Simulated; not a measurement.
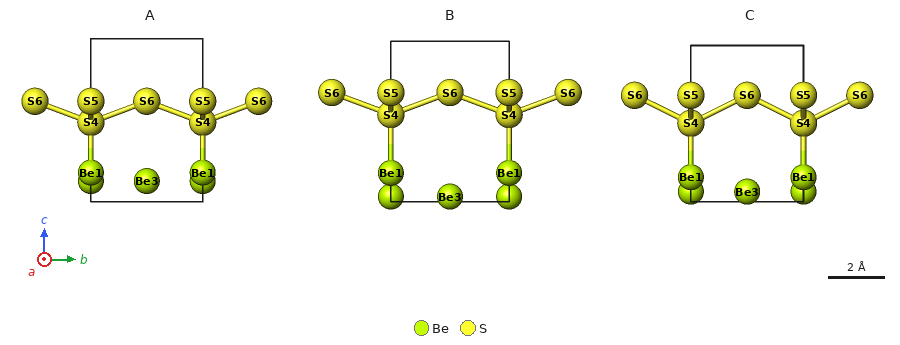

3 geometries from one relaxation of crystalline BeS (a generated structure, set up in P4mm) (coarse preliminary run), in shuffled order. Style: ball-and-stick. Shown: the cell of the calculation, along the a axis.

Computed with DFT PBE, scalar-relativistic, plane waves, PAW. Settings: plane-wave cutoff 420 eV; k-point mesh 4 × 4 × 4; occupations gaussian; smearing width 0.1 eV; no spin polarisation; cell and atoms relaxed; force threshold 0.04 eV/Å; at most 70 steps.

Put them in the order of the run, from the start to the converged end.

A, C, B. They are steps 0, 2, 10, at +1.850 eV per cell of the calculation, +0.453 eV per cell of the calculation relative to the last. Over 8 accepted moves (10 points after the start) the energy falls by 1.850 eV per cell of the calculation. Largest force component: 2.5 eV/Å at the start, 0.0066 eV/Å at the end. Pressure: 8.45 GPa at the start and 0.01 GPa at the end. The line search rejected the trial step at point 4 of the run, counted from 0. The SCF was repeated once at an unchanged geometry on a basis and grid sized afresh for the cell, which shifted the energy by 1.9 meV per cell of the calculation at most. The largest moves relative to the cell, 0.55 Å, are those of Be atoms. By element the largest moves are Be 0.55 Å, S 0.38 Å. Cell: a = b 4.033 → 4.264 Å (+5.7 %), c 5.883 → 5.783 Å (−1.7 %). Volume +9.9 %. Among the contacts that change: Be–S 3.007 → 2.031 Å, Be–S 1.811 → 2.107 Å, S–S 2.155 → 2.275 Å. New near contacts form: Be–S (3.01 → 2.03 Å). The space group stays P4mm (No. 99).

Limits of the set-up: the k-point mesh may be coarse for a cell with partly filled bands.

Cost: the PBE cell relaxation behind this (6 atoms in its input) took 30 s of wall time on one thread of Intel Xeon Platinum 8488C (Sapphire Rapids), with a peak memory of 0.38 GiB. Command: `dft run input.yaml --threads 1 --pin off --max-ram 2560MiB --backend cpu --events-out ev --progress --plain --runs-dir out`. The host was shared with other jobs. The program was a development build.
